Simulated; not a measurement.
System: BAs, space group F-43m (No. 216) (cell built by us, not taken from a database).

Starting cell:
```xyz
2
Lattice="0.0000 2.4047 2.4047 2.4047 0.0000 2.4047 2.4047 2.4047 0.0000" Properties=species:S:1:pos:R:3 pbc="T T T"
B     1.2023    1.2023    1.2023
As    2.4047    2.4047    2.4047
```

Computed with an electronic-structure code: harmonic phonon frequencies at the irreducible points of a q mesh with atoms at rest in the given cell, q in fractions of the reciprocal cell vectors, no long-range term at q = 0, imaginary frequencies are negative, the first points where there are many; plane waves with PAW datasets. Level: PBE, no spin polarisation.

- wave cutoff: 420 eV
- k mesh: 12×12×12
- occupations: fixed
- pressure: 0 GPa
- phonon method: linear response
- q mesh: 4×4×4

Describe the result: the phonon frequencies at several wave vectors (in fractions of the reciprocal vectors of the given cell).

No frequency is imaginary, so the structure is stable to these displacements at the wave vectors computed. The highest mode among the wave vectors computed lies at 712.5 cm⁻¹, at (0 −0.5 −0.5) (at the zone centre itself the field of polar modes is left out).

```tsv
at	frequency (cm⁻¹)
(0 0 0)	0.0
(0 0 0)	0.0
(0 0 0)	0.0
(0 0 0)	677.3
(0 0 0)	677.3
(0 0 0)	677.3
(0 0 0.25)	110.8
(0 0 0.25)	110.8
(0 0 0.25)	215.4
(0 0 0.25)	658.3
(0 0 0.25)	658.3
(0 0 0.25)	681.8
(0 0 -0.5)	138.7
(0 0 -0.5)	138.7
(0 0 -0.5)	302.8
(0 0 -0.5)	650.1
(0 0 -0.5)	650.1
(0 0 -0.5)	683.9
(0 0.25 0.25)	148.4
(0 0.25 0.25)	148.4
(0 0.25 0.25)	223.8
(0 0.25 0.25)	634.8
(0 0.25 0.25)	634.8
(0 0.25 0.25)	695.4
(0 0.25 -0.5)	174.6
(0 0.25 -0.5)	220.1
(0 0.25 -0.5)	275.9
(0 0.25 -0.5)	614.7
(0 0.25 -0.5)	623.4
(0 0.25 -0.5)	688.7
(0 0.25 -0.25)	161.0
(0 0.25 -0.25)	215.6
(0 0.25 -0.25)	251.3
(0 0.25 -0.25)	623.7
(0 0.25 -0.25)	633.9
(0 0.25 -0.25)	679.2
(0 -0.5 -0.5)	191.3
(0 -0.5 -0.5)	191.3
(0 -0.5 -0.5)	312.1
(0 -0.5 -0.5)	610.2
(0 -0.5 -0.5)	610.2
(0 -0.5 -0.5)	712.5
(0.25 -0.5 -0.25)	220.2
(0.25 -0.5 -0.25)	252.4
(0.25 -0.5 -0.25)	258.6
(0.25 -0.5 -0.25)	602.9
(0.25 -0.5 -0.25)	609.8
(0.25 -0.5 -0.25)	682.9
```

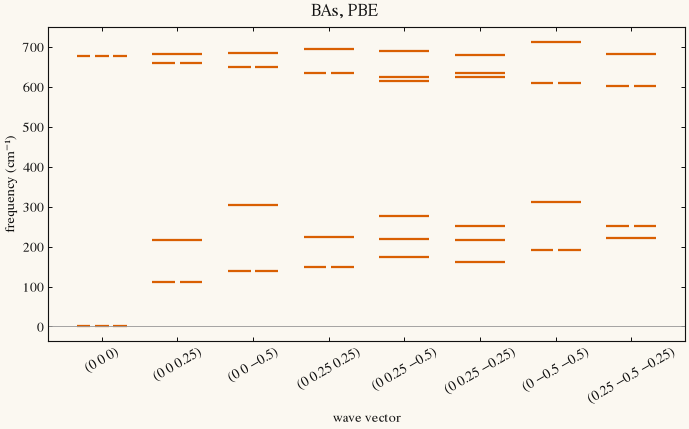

Imaginary frequencies are drawn as negative.

The PBE phonon run behind this needed 17 min of wall time on one thread of Intel Xeon at 2.5 GHz (Skylake/Cascade Lake), with a peak memory of 1.6 GiB. The command was `dft run input.yaml --threads 1 --pin off --max-ram 2560MiB --backend cpu --events-out ev --progress --plain --runs-dir out`. The host was shared with other jobs. The program was a development build.
